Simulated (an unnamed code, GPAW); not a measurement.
# C(111) with CH2F on 25 % of the top atoms and H on the rest: bands and core levels

Aim: core-level components, unfolded bands and work function of C(111) with CH2F on 25 % of the top atoms and H on the rest.

Calculated with the unnamed code and GPAW 26.7.0; DFT, PBE, plane-wave PAW, default files, scalar-relativistic, in the first sound run; inputs show where later runs differ.

## 1. The starting structure

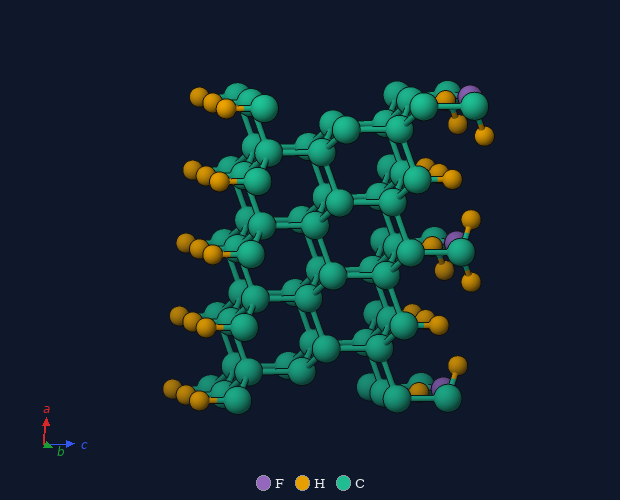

The starting structure, seen from the side, with the c axis across the page (fluorine purple, hydrogen orange, carbon teal). 2×1×1 cells are drawn. Some periodic images of atoms are drawn too.

The cell holds 35 atoms: 1 F, 9 H and 25 C. Its edges and angles: a = 5.044 Å, b = 5.044 Å, c = 21.668 Å, α = 90.0°, β = 90.0°, γ = 60.0°. It derives from C. How the cell was made: terminated face; group: CH2F; share of top atoms: 0.25; rest: H; oxygen in back bonds: 0; lower face: H. Regions: ad, 7 atoms (1 C, 1 F and 5 H); L1, 4 atoms (4 C); L2, 4 atoms (4 C); L3, 4 atoms (4 C); mid, 4 atoms (4 C); rest, 12 atoms (8 C and 4 H). Vacuum lies along c.

## 2. Relaxation

The cut or typed positions aren't at rest, and spectra shift with geometry, so the relaxation comes first. 12 atoms are held to stand for the bulk. A dipole correction cancels the field between unlike faces.

The input, input.yaml:

```yaml
crystal:
  lattice:
    - [5.044499777, 0.0, 0.0]
    - [2.5222498885, 4.3686649563, 0.0]
    - [0.0, 0.0, 21.6679089229]
  atoms:
    - { symbol: F, position: [5.7994e-05, 0.254204333, 0.676941599] }
    - { symbol: H, position: [0.794347229, 4.5744e-05, 0.672933829] }
    - { symbol: H, position: [0.205607609, 0.79434781, 0.672933829] }
    - { symbol: C, position: [0.0, 0.0, 0.655977878] }
    - { symbol: H, position: [0.5, 0.0, 0.635209838] }
    - { symbol: H, position: [0.0, 0.5, 0.635209838] }
    - { symbol: H, position: [0.5, 0.5, 0.635209838] }
    - { symbol: C, position: [0.0, 0.0, 0.588135614] }
    - { symbol: C, position: [0.5, 0.0, 0.588135614] }
    - { symbol: C, position: [0.0, 0.5, 0.588135614] }
    - { symbol: C, position: [0.5, 0.5, 0.588135614] }
    - { symbol: C, position: [0.833333333, 0.333333333, 0.564374572] }
    - { symbol: C, position: [0.333333333, 0.333333333, 0.564374572] }
    - { symbol: C, position: [0.833333333, 0.833333333, 0.564374572] }
    - { symbol: C, position: [0.333333333, 0.833333333, 0.564374572] }
    - { symbol: C, position: [0.833333333, 0.333333333, 0.493091445] }
    - { symbol: C, position: [0.333333333, 0.333333333, 0.493091445] }
    - { symbol: C, position: [0.833333333, 0.833333333, 0.493091445] }
    - { symbol: C, position: [0.333333333, 0.833333333, 0.493091445] }
    - { symbol: C, position: [0.166666667, 0.166666667, 0.469330402] }
    - { symbol: C, position: [0.666666667, 0.166666667, 0.469330402] }
    - { symbol: C, position: [0.166666667, 0.666666667, 0.469330402] }
    - { symbol: C, position: [0.666666667, 0.666666667, 0.469330402] }
    - { symbol: C, position: [0.166666667, 0.166666667, 0.398047275] }
    - { symbol: C, position: [0.666666667, 0.166666667, 0.398047275] }
    - { symbol: C, position: [0.166666667, 0.666666667, 0.398047275] }
    - { symbol: C, position: [0.666666667, 0.666666667, 0.398047275] }
    - { symbol: C, position: [0.0, 0.0, 0.374286233] }
    - { symbol: C, position: [0.5, 0.0, 0.374286233] }
    - { symbol: C, position: [0.0, 0.5, 0.374286233] }
    - { symbol: C, position: [0.5, 0.5, 0.374286233] }
    - { symbol: H, position: [0.0, 0.0, 0.323058401] }
    - { symbol: H, position: [0.5, 0.0, 0.323058401] }
    - { symbol: H, position: [0.0, 0.5, 0.323058401] }
    - { symbol: H, position: [0.5, 0.5, 0.323058401] }
kpoints:
  mp_grid: { grid: [6, 6, 1] }
scf:
  occupations: { method: fermi_dirac, width: 0.02 }
  n_extra_bands: 25
hamiltonian:
  xc: pbe
  pseudopotentials: { kind: paw }
output:
  forces: true
  write_potential: true
  volumetric_format: []
efield:
  axis: 3
  dipole_correction: true
relax:
  f_tol: 0.03
  max_steps: 70
  constraints: [{ sites: [23, 24, 25, 26, 27, 28, 29, 30, 31, 32, 33, 34] }]
```

Command:

```
> dft run input.yaml --threads 8 --pin off --max-ram 24576MiB --backend cpu --events-out ev --progress --plain --runs-dir out
```

Numbers of over 12 decimals in the logs are rounded to 6 here.

The log of the run:

```text
scf.n_extra_bands = 25 over 58 filled bands (N_el = 116.0): the run solves 83 bands
Engine: dft, aarch64-unknown-linux-gnu
Pseudopotentials: kind: paw
Pseudopotential: F, paw, valence charge 7, recommended cutoff 420 eV (normal), F.paw
Pseudopotential: H, paw, valence charge 1, recommended cutoff 420 eV (normal), H.paw
Pseudopotential: C, paw, valence charge 4, recommended cutoff 420 eV (normal), C.paw
Functional definition: PBE
  parameter kappa = 0.804
  parameter beta = 0.066725
  exchange = pbe_x(kappa = kappa, mu = beta*pi^2/3)
  correlation = pbe_c(beta = beta)
Crystal: 35 atoms, lattice volume = 477.512 Å³
Basis set: ecut = 420 eV, 9415 PW (Γ), exchange–correlation on 72×72×300 points (8 copies of the dense FFT grid, shifted against one another)
Bands: 83, of which v1, the nominal top of the filled ones, is band 58 counted from 1 (57 counted from 0)
Symmetry: 1 space group operations
Space group: P1 (ITA 1), of the structure as read, at distance tolerance 7.8e-5 Å
k-points: 20 of 36 (time reversal used)
Non-local potential: F, projectors of the file, l = 0: 2, l = 1: 2, l = 2: 1
Non-local potential: H, projectors of the file, l = 0: 2, l = 1: 1
Non-local potential: C, projectors of the file, l = 0: 2, l = 1: 2, l = 2: 1
PAW form: soft (Blöchl's): semilocal exchange-correlation on the pseudo side does not see the compensation charge
PAW one-centre angular grid: F, 110 points (default); XC on 64 Gauss nodes
PAW one-centre angular grid: H, 110 points (default); XC on 64 Gauss nodes
PAW one-centre angular grid: C, 110 points (default); XC on 64 Gauss nodes
Initial density: superposition of atomic densities (neutral atoms: chi_scale 0, normalization atom), corrected by the library's trained network
Initial wavefunctions: pseudopotential atomic-orbital guess
Functional: x = pbe(κ = 0.804, μ = 0.219515), c = pbe(β = 0.066725)
SCF iter   1: F=—  HF=-7221.748162 eV  |F-HF|=—  |Δ(HF+E_count)|=         —  Δρ=4.48e-3  dr2=2.22e-1  ethr=1.77e-3  p=0.024 e·Å  D=9.07e-3 V/Å  ΔV_dip=-0.20 eV  dr2_dipole=8.38e-3  V_vac-E_F(+/−)=2.75/2.95 eV  ⟨swp⟩=15.8  Hψ=13490  notcnv=0  defer=204
efield: sawtooth ramp at fractional position 0.9500 (placed from the atoms, in the widest stretch of the axis that holds none; the zero of the levels goes with the place), width 0.1000; the density the first Hamiltonian is built on has a dipole p = 0.024 e·Å; the dipole correction subtracts the counter field D = 9.07e-3 V/Å, which shifts the + side's vacuum level by -0.20 eV against the − side's; the planar-averaged density in the ramp window peaks in size at 1.3e-4 e/Å³
preconditioner: auto → Resta (q_TF=auto, 2.155 Å⁻¹)  ε∞=2.4  [insulator: Δε(μ)=3.284 eV  Ē_g=15.588 eV  σ=0.020 eV  W_gap=1.00  n_scr=80 (ndim 8)  ℏωp=18.3 eV  f_vac=0.561  D(μ)=0.00/eV (n_scr^D=0)  ε∞_Penn≈2.4  vacuum switching on, ρ_ref=1.8e-2 e/Å³]
SCF iter   2: F=—  HF=-7221.703417 eV  |F-HF|=—  |Δ(HF+E_count)|=   4.47e-2  Δρ=2.84e-3  dr2=3.28e-2  ethr=1.91e-4  p=-0.029 e·Å  D=-1.10e-2 V/Å  ΔV_dip=0.24 eV  dr2_dipole=1.15e-3  V_vac-E_F(+/−)=2.71/2.48 eV  ⟨swp⟩=3.1  Hψ=2763  notcnv=0  defer=387
SCF iter   3: F=—  HF=-7221.700516 eV  |F-HF|=—  |Δ(HF+E_count)|=   2.90e-3  Δρ=1.13e-3  dr2=6.11e-3  ethr=2.82e-5  p=-0.010 e·Å  D=-3.85e-3 V/Å  ΔV_dip=0.08 eV  dr2_dipole=1.42e-4  V_vac-E_F(+/−)=2.47/2.38 eV  ⟨swp⟩=3.6  Hψ=2311  notcnv=0  defer=387
SCF iter   4: F=—  HF=-7221.700629 eV  |F-HF|=—  |Δ(HF+E_count)|=   1.13e-4  Δρ=2.50e-4  dr2=3.85e-4  ethr=5.27e-6  p=-0.019 e·Å  D=-7.13e-3 V/Å  ΔV_dip=0.15 eV  dr2_dipole=6.13e-5  V_vac-E_F(+/−)=2.40/2.25 eV  ⟨swp⟩=3.6  Hψ=3030  notcnv=0  defer=387
SCF iter   5: F=—  HF=-7221.700623 eV  |F-HF|=—  |Δ(HF+E_count)|=   6.34e-6  Δρ=8.65e-5  dr2=4.55e-5  ethr=3.32e-7  p=-0.015 e·Å  D=-5.54e-3 V/Å  ΔV_dip=0.12 eV  dr2_dipole=5.03e-6  V_vac-E_F(+/−)=2.37/2.25 eV  ⟨swp⟩=3.1  Hψ=2778  notcnv=0  defer=387
SCF iter   6: F=-7221.700634 eV  HF=-7221.700633 eV  |F-HF|=6.94e-7  |Δ(HF+E_count)|=   9.99e-6  Δρ=2.66e-5  dr2=2.68e-6  ethr=1.94e-8  p=-0.015 e·Å  D=-5.83e-3 V/Å  ΔV_dip=0.13 eV  dr2_dipole=7.12e-9  V_vac-E_F(+/−)=2.37/2.25 eV  ⟨swp⟩=12.0  Hψ=15579  notcnv=0
SCF 1 converged in 6 iterations: F = -7221.700634 eV  dr2 = 2.68e-6
  greatest PAW one-centre occupation: 0.934 electrons in one spin orbital (limit 2), on the F atom at site 0 (counted from 0), in its partial waves of l = 0
relax step   1: F+E_penalty+E_count = -7221.70063372 eV  Δ(F+E_penalty+E_count) = +0.000e0 eV  max|allowed force component| = 4.316e0 eV/Å  Δτ_max = 0.0000 Å  (6 SCF iters, dr2 threshold 2.25e-5 eV, accepted)
Initial density: handed on by an earlier stage of this run
Initial wavefunctions: those handed on with the density
iter 1 solved again at ethr=2.33e-4 eV; its pass at ethr=3.10e-3 eV (dr2=2.70e-1 eV) is discarded
SCF iter   1: F=—  HF=-7222.696664 eV  |F-HF|=—  |Δ(HF+E_count)|=         —  Δρ=1.24e-2  dr2=2.60e-1  ethr=2.33e-4  p=-0.015 e·Å  D=-5.83e-3 V/Å  ΔV_dip=0.13 eV  dr2_dipole=8.36e-4  V_vac-E_F(+/−)=2.41/2.28 eV  ⟨swp⟩=2.0  Hψ=6288  notcnv=0  defer=394
efield: sawtooth ramp at fractional position 0.9500 (handed on by an earlier solve), width 0.1000; the density the first Hamiltonian is built on has a dipole p = -0.015 e·Å; the dipole correction subtracts the counter field D = -5.83e-3 V/Å, which shifts the + side's vacuum level by +0.13 eV against the − side's; the planar-averaged density in the ramp window peaks in size at 2.0e-6 e/Å³
preconditioner: auto → Resta (q_TF=auto, 2.155 Å⁻¹)  ε∞=2.4  [insulator: Δε(μ)=2.849 eV  Ē_g=15.308 eV  σ=0.020 eV  W_gap=1.00  n_scr=80 (ndim 8)  ℏωp=18.3 eV  f_vac=0.561  D(μ)=0.00/eV (n_scr^D=0)  ε∞_Penn≈2.4  vacuum switching on, ρ_ref=1.7e-2 e/Å³]
SCF iter   2: F=—  HF=-7222.659979 eV  |F-HF|=—  |Δ(HF+E_count)|=   3.67e-2  Δρ=6.01e-3  dr2=4.22e-2  ethr=2.24e-4  p=-0.034 e·Å  D=-1.27e-2 V/Å  ΔV_dip=0.28 eV  dr2_dipole=8.53e-4  V_vac-E_F(+/−)=2.54/2.26 eV  ⟨swp⟩=3.0  Hψ=2299  notcnv=0  defer=394
SCF iter   3: F=—  HF=-7222.660980 eV  |F-HF|=—  |Δ(HF+E_count)|=   1.00e-3  Δρ=1.45e-3  dr2=4.74e-3  ethr=3.63e-5  p=-0.059 e·Å  D=-2.22e-2 V/Å  ΔV_dip=0.48 eV  dr2_dipole=2.12e-4  V_vac-E_F(+/−)=2.73/2.25 eV  ⟨swp⟩=3.0  Hψ=3015  notcnv=0  defer=394
SCF iter   4: F=—  HF=-7222.660593 eV  |F-HF|=—  |Δ(HF+E_count)|=   3.87e-4  Δρ=3.28e-4  dr2=2.16e-4  ethr=4.09e-6  p=-0.052 e·Å  D=-1.98e-2 V/Å  ΔV_dip=0.43 eV  dr2_dipole=3.77e-7  V_vac-E_F(+/−)=2.69/2.26 eV  ⟨swp⟩=2.2  Hψ=2535  notcnv=0  defer=394
[...]
efield: sawtooth ramp at fractional position 0.9500 (handed on by an earlier solve), width 0.1000; the density the first Hamiltonian is built on has a dipole p = -0.105 e·Å; the dipole correction subtracts the counter field D = -3.97e-2 V/Å, which shifts the + side's vacuum level by +0.86 eV against the − side's; the planar-averaged density in the ramp window peaks in size at 4.9e-6 e/Å³
SCF iter   2: F=-7222.920217 eV  HF=-7222.920217 eV  |F-HF|=1.43e-8  |Δ(HF+E_count)|=   8.10e-6  Δρ=4.11e-6  dr2=4.38e-8  ethr=8.62e-11  p=-0.105 e·Å  D=-3.97e-2 V/Å  ΔV_dip=0.86 eV  dr2_dipole=3.65e-11  V_vac-E_F(+/−)=3.11/2.25 eV  ⟨swp⟩=8.0  Hψ=11981  notcnv=0
SCF 7 converged in 2 iterations: F = -7222.920217 eV  dr2 = 4.38e-8
relax step   7: F+E_penalty+E_count = -7222.92021729 eV  Δ(F+E_penalty+E_count) = -8.183e-8 eV  max|allowed force component| = 1.499e-2 eV/Å  Δτ_max = 0.0000 Å  (2 SCF iters, accepted)
NSCF: frozen V_eff on 20 k-points
the band table was solved once a step of the walk had ended and its energy, with any forces and stress, was formed, with the checks that follow a solve (12658 applications of the Hamiltonian). They found nothing against the state; the energy, forces and stress were not computed again (output.eigenvalues in the input reference)
WARN: The output density's exchange-correlation potential varies sharply where the density is thin. Do not read a vacuum level from v_tot or v_xc, or from such a field of the output density. On a cell that repeats whose density bears no net charge and no dipole along the vacuum's axis use v_es (v_loc + v_h of the components); under efield.dipole_correction with no amplitude use v_es + v_field, which holds any externa [...]
SCF converged after 2 iterations
Free energy (F): -7222.920217 eV
Harris-Foulkes:  -7222.920217 eV  (|F-HF|=1.43e-8)
Internal energy: -7222.920217 eV  (E = F + TS)
E sigma→0 (E₀):  -7222.920217 eV
Fermi energy:    2.895107 eV
Dipole field:    D = -0.039661 V/Å  (p = -0.104660 e·Å, saw-weighted, corrected)
Work function:   Φ+ = 3.1133 eV   Φ− = 2.2537 eV
Levels:          The Fermi level and band energies are counted from a zero that moves with the ramp; work functions are not
--- Per-component energies (eV) ---
  E_band       = -823.476410
  E_kinetic    = 2633.072892
  E_local      = -84082.470323  (includes V_loc(G=0)·N_el)
  E_nonlocal   = 756.295351
  E_hartree    = 40912.033009
  E_xc         = -1376.762308
  E_vxc        = -1715.692091  (∫ρ·V_xc dr)
  E_paw        = -2686.226458  (= ΣΔE_a)
  E_vpaw       = -238.991960  (= ΣTr[D̂ρ^β])
  E_aug_tail   = -0.010172  (compensation charges beyond the density's cutoff)
  E_efield     = 0.002075  (sawtooth field / dipole correction)
  E_vefield    = 0.255551  (∫n·V_field dr)
  E_ewald      = 36621.145715
  E_smearing   = -0.000000  (= −TS)
  E_closure    = -0.000000  (closes the sum)
  Σ components = -7222.920217   (vs F -7222.920217, Δ=0.00e0)
--- Forces (eV/Å), atoms counted from 1 ---
  atom   1  F     -0.00325240    -0.00594960    -0.00892554
  atom   2  H      0.00347748    -0.00276796    -0.00217931
  atom   3  H      0.00156983    -0.00540434    -0.00203468
  atom   4  C      0.01498700     0.00838745     0.00781377
  atom   5  H     -0.00487965    -0.00235577    -0.00171052
  atom   6  H      0.00007806    -0.00148936    -0.00160274
  atom   7  H     -0.00393330     0.00319800     0.00426467
  atom   8  C      0.00062769     0.00050723     0.01042106
  atom   9  C     -0.01004803    -0.00040038    -0.00527562
  atom  10  C      0.00433463    -0.00024971     0.00269067
  atom  11  C     -0.00558642     0.00575505    -0.00151630
  atom  12  C     -0.00106702    -0.00631954    -0.00376215
  atom  13  C     -0.00162808     0.00230646    -0.00032974
  atom  14  C      0.00882289    -0.00257376    -0.00688436
  atom  15  C     -0.00698832     0.00142995     0.00102424
  atom  16  C      0.00071201     0.00778031     0.00366457
  atom  17  C      0.00177299    -0.00126317     0.00260102
  atom  18  C     -0.00296388     0.00283077     0.00601748
  atom  19  C      0.00604134     0.00199944     0.00376985
  atom  20  C     -0.00268831    -0.00162471    -0.00415232
  atom  21  C     -0.00008980    -0.00204683    -0.00795662
  atom  22  C     -0.00143011    -0.00094198    -0.00443116
  atom  23  C      0.00006543    -0.00092443    -0.01025068
  atom  24  C     -0.03126558    -0.03016390    -0.92118437
  atom  25  C      0.04676843    -0.00147150    -0.94243943
  atom  26  C     -0.01503159     0.04485041    -0.93423946
  atom  27  C      0.00131279    -0.01209720    -0.75270861
  atom  28  C     -0.00004265     0.00042198     0.73858003
  atom  29  C     -0.00030614     0.00019242     0.80119506
  atom  30  C      0.00037668    -0.00020993     0.79601396
  atom  31  C      0.00023798    -0.00121698     0.79323788
  atom  32  H      0.00037593     0.00014697     0.10718724
  atom  33  H      0.00121948    -0.00359159     0.11129737
  atom  34  H     -0.00280770    -0.00008567     0.11081535
  atom  35  H      0.00133671     0.00330225     0.11093834
  max |Σ_I F_I| component: 1.08e-4 eV/Å
--- Band table (eV; the first three rows and the last of 20) ---
  k-point 0: bands = [... 54 lower, 0.3689, 0.3808, 1.4278, 1.4337, 4.3454, 4.8121, 5.8213, 6.5162, ... 21 higher]
  k-point 1: bands = [... 54 lower, 0.0691, 0.1603, 0.7154, 1.1738, 4.5098, 4.9627, 6.0090, 6.6159, ... 21 higher]
  k-point 2: bands = [... 54 lower, -0.8997, -0.6654, -0.0162, 0.5191, 4.9924, 5.3764, 6.4717, 6.5609, ... 21 higher]
  k-point 19: bands = [... 54 lower, -0.5169, -0.4674, -0.2563, -0.2439, 5.5942, 5.7445, 5.8032, 6.2040, ... 21 higher]
--- Relaxed structure (7 steps of the walk, 7 accepted, 0 SCFs on fresh bases) ---
  F+E_penalty+E_count = -7222.92021729 eV   max|allowed force component| = 1.499e-2 eV/Å
  atoms:
    - { symbol: F, position: [0.00126134, 0.214685, 0.697323] }
    - { symbol: H, position: [0.794668, -0.025180, 0.679022] }
    - { symbol: H, position: [0.197525, 0.768275, 0.679271] }
    - { symbol: C, position: [-0.00184837, -0.022244, 0.662732] }
    - { symbol: H, position: [0.488609, 0.00405438, 0.637442] }
    - { symbol: H, position: [0.00231212, 0.501512, 0.637108] }
    - { symbol: H, position: [0.507455, 0.491796, 0.637543] }
    - { symbol: C, position: [0.000492482, 0.000382393, 0.590443] }
    - { symbol: C, position: [0.497770, 0.000719079, 0.586705] }
    - { symbol: C, position: [0.000285447, 0.501965, 0.586706] }
    - { symbol: C, position: [0.501693, 0.498268, 0.586811] }
    - { symbol: C, position: [0.834579, 0.332873, 0.565190] }
    - { symbol: C, position: [0.333165, 0.333693, 0.563981] }
    - { symbol: C, position: [0.832349, 0.834787, 0.564904] }
    - { symbol: C, position: [0.332972, 0.832718, 0.564979] }
    - { symbol: C, position: [0.834527, 0.331639, 0.493353] }
    - { symbol: C, position: [0.333405, 0.333421, 0.492806] }
    - { symbol: C, position: [0.833423, 0.834767, 0.493257] }
    - { symbol: C, position: [0.332014, 0.833486, 0.493280] }
    - { symbol: C, position: [0.166818, 0.166358, 0.469331] }
    - { symbol: C, position: [0.666824, 0.166817, 0.469275] }
    - { symbol: C, position: [0.166360, 0.666916, 0.469300] }
    - { symbol: C, position: [0.666713, 0.666549, 0.469781] }
    - { symbol: C, position: [0.166667, 0.166666667, 0.398047] }
    - { symbol: C, position: [0.666667, 0.166666667, 0.398047] }
    - { symbol: C, position: [0.166667, 0.666666667, 0.398047] }
    - { symbol: C, position: [0.666667, 0.666666667, 0.398047] }
    - { symbol: C, position: [0.0, 0.0, 0.374286] }
    - { symbol: C, position: [0.5, 0.0, 0.374286] }
    - { symbol: C, position: [0.0, 0.5, 0.374286] }
    - { symbol: C, position: [0.5, 0.5, 0.374286] }
    - { symbol: H, position: [0.0, 0.0, 0.323058] }
    - { symbol: H, position: [0.5, 0.0, 0.323058] }
    - { symbol: H, position: [0.0, 0.5, 0.323058] }
    - { symbol: H, position: [0.5, 0.5, 0.323058] }
```

Run time: 75 s. Hardware: 8 threads of Arm Neoverse V1, shared host; peak memory 2 GiB; 9.8 min of CPU time.

Step by step:

| step | energy less that of the first step (eV) | largest force component (eV/Å) |
| --- | --- | --- |
| 1 | 0.0000 | 4.3162 |
| 2 | -0.9600 | 1.5952 |
| 3 | -1.1993 | 0.2832 |
| 4 | -1.2185 | 0.1578 |
| 5 | -1.2194 | 0.0767 |
| 6 | -1.2196 | 0.0152 |
| 7 | -1.2196 | 0.0150 |

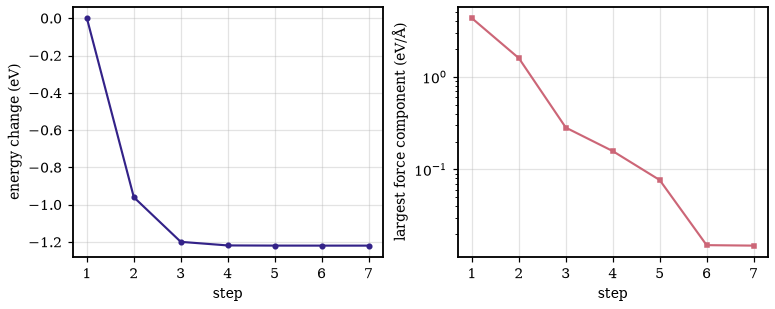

Energy and largest force along the relaxation.

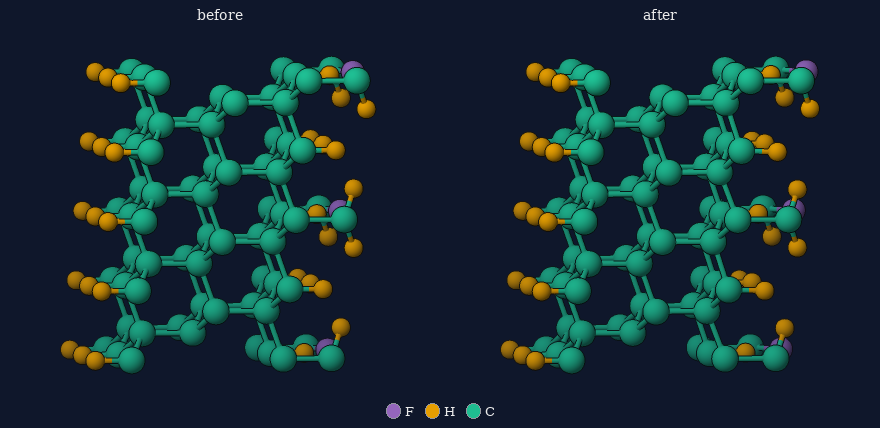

Before and after, at one scale.

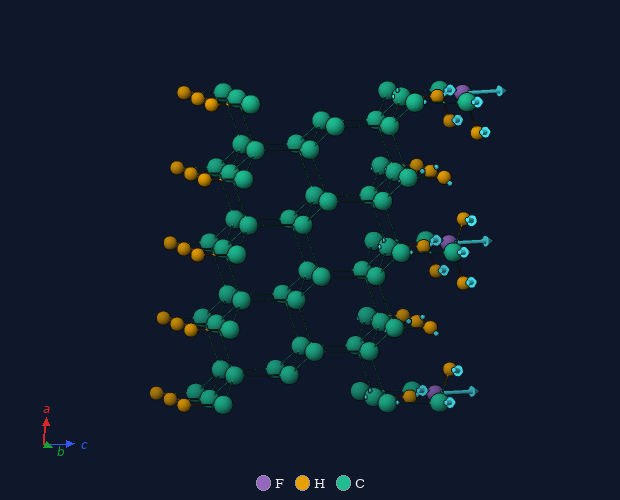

Displacements in the relaxation, exaggerated; the longest in the cell stands for 0.48 Å. 2×1×1 cells are drawn. Some periodic images of atoms are drawn too.

The atoms that moved most (Å):

| atom | dx | dy | dz | length |
| --- | --- | --- | --- | --- |
| F1 | -0.094 | -0.173 | 0.442 | 0.483 |
| H3 | -0.107 | -0.114 | 0.137 | 0.208 |
| C4 | -0.065 | -0.097 | 0.146 | 0.187 |
| H2 | -0.062 | -0.110 | 0.132 | 0.183 |
| H5 | -0.047 | 0.018 | 0.048 | 0.070 |
| H7 | 0.017 | -0.036 | 0.051 | 0.064 |
| C8 | 0.003 | 0.002 | 0.050 | 0.050 |
| H6 | 0.015 | 0.007 | 0.041 | 0.044 |

Numbers from this step:

```yaml
free_energy: -7222.9202 eV
fermi_energy: 2.895 eV
symmetry_operations: 1
gap_on_the_k_mesh: 2.912 eV
ionisation_potential_upper_face: 4.575 eV
upper_vacuum_level_less_the_lowest_empty_level_kohn_sham_affinity: 1.663 eV
ionisation_potential_lower_face: 3.715 eV
```

The relaxation ends 35 meV an atom lower, with a largest force component of 0.015 eV/Å on the free atoms.

[end of part 1 of 4]

[Logs are printed without paths, hosts, clocks, repeated set-up lines and the standing remarks that a program may print on its own settings, such as how far it seeks lower states.]

[Hosts, paths, dates, database ids (printed as entryN), source tags and the programs' standing remarks are cut or masked in the printed files.]

[Maps of the electrostatic potential energy from the unnamed code leave out the sawtooth potential of an applied field or a dipole correction, so their vacuum need not be flat; work functions include it.]
